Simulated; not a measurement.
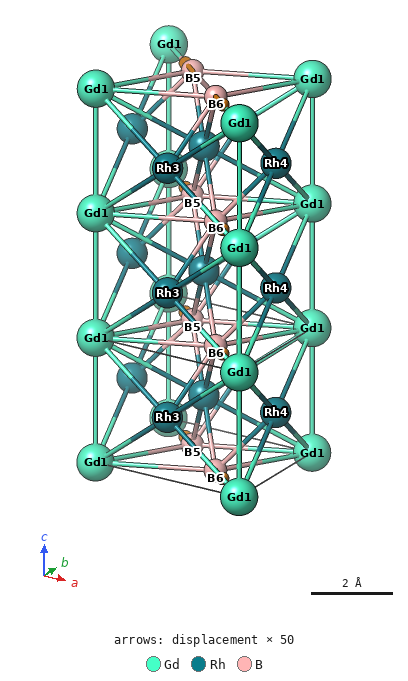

This is a relaxation of crystalline GdB2Rh3 (a generated structure, set up in C2/m). The starting structure is drawn; orange arrows show the displacements (the part carried along by the change of the cell is left out), 50 times their true length.

A ball-and-stick model of the cell of the calculation, repeated 1 × 1 × 3 with one cell outlined, seen slightly off an axis.

The start is a swapped structure.

Method: DFT, PAW plane waves, PBE+U.

The input:
```yaml
crystal:
  lattice:
    - [2.72346736, 4.70176835, 0.0]
    - [2.72346736, -4.70176835, 0.0]
    - [0.01923359, 0.0, -3.14834446]
  atoms:
    - { symbol: Gd, position: [0.0, 0.0, 0.0] }
    - { symbol: Rh, position: [0.5, 0.5, 0.5] }
    - { symbol: Rh, position: [0.5, 0.0, 0.5] }
    - { symbol: Rh, position: [0.0, 0.5, 0.5] }
    - { symbol: B, position: [0.336, 0.664, 0.0] }
    - { symbol: B, position: [0.664, 0.336, 0.0] }
kpoints:
  mp_grid: { grid: [4, 4, 6], shift: [0, 0, 0] }
magnetization:
  spin_polarized: true
scf:
  occupations: { method: fermi_dirac, width: 0.0163 }
  lower_state_search: "off"
hamiltonian:
  pseudopotentials: { kind: paw }
  xc: pbe
  hubbard:
    projectors: all-electron-ortho-atomic
    sites: [{ species: Gd, l: f, u_eff: 2.46 }]
basis:
  ecutwfc: 420
  fft_grid_basis: typed
relax:
  max_steps: 60
  cell: { p_target: 0.0 }
  f_tol: 0.03
output:
  forces: true
  stress: true
  eigenvalues: true
  bader: true
  populations: true
  elf: true
  write_potential: true
  volumetric_format: npy
  dos:
    e_range: [-12, 8]
    de: 0.05
    projected: { site_lists: { B: [B], Gd: [Gd], Rh: [Rh] } }
  write_density: true
checkpoint:
  read: saved_state
```

Run as
```bash
dft run input.yaml --threads 2 --pin off --max-ram 4096MiB --backend cpu --events-out ev --progress --plain --runs-dir out
```

What did the optimiser do to the structure, and how much energy did it gain?

Over 4 accepted moves (5 points after the start) the energy falls by 2.2 meV per atom. Largest force component: 0.23 eV/Å at the start, 0.0005 eV/Å at the end. Pressure: −0.88 GPa at the start and 0.03 GPa at the end. The SCF was repeated once at an unchanged geometry on a basis and grid sized afresh for the cell, which shifted the energy by 0.1 meV per atom at most. The largest moves relative to the cell, 0.025 Å, are those of B5 and B6. B6 goes along [1 −1 0]. Rh and Gd stay in place. The volume changes by −0.4 %, with a = b 5.434 → 5.403 Å (−0.6 %), c 3.148 → 3.178 Å (+0.9 %), α 89.8° → 90.0°, β 89.8° → 90.0°, γ 119.8° → 120.0°. Among the contacts that change: Gd1–B5 3.160 → 3.119 Å, Gd1–Gd1 3.148 → 3.178 Å, Rh2–B5 2.204 → 2.227 Å, Gd1–Rh2 3.154 → 3.134 Å. The space group (tolerance 0.01 Å) goes from C2/m (No. 12) to P6/mmm (No. 191). The run took 2.1 min on 2 threads of Intel(R) Xeon(R) Platinum 8259CL CPU @ 2.50GHz (Skylake/Cascade Lake), on a shared host, peak memory 0.74 GiB.
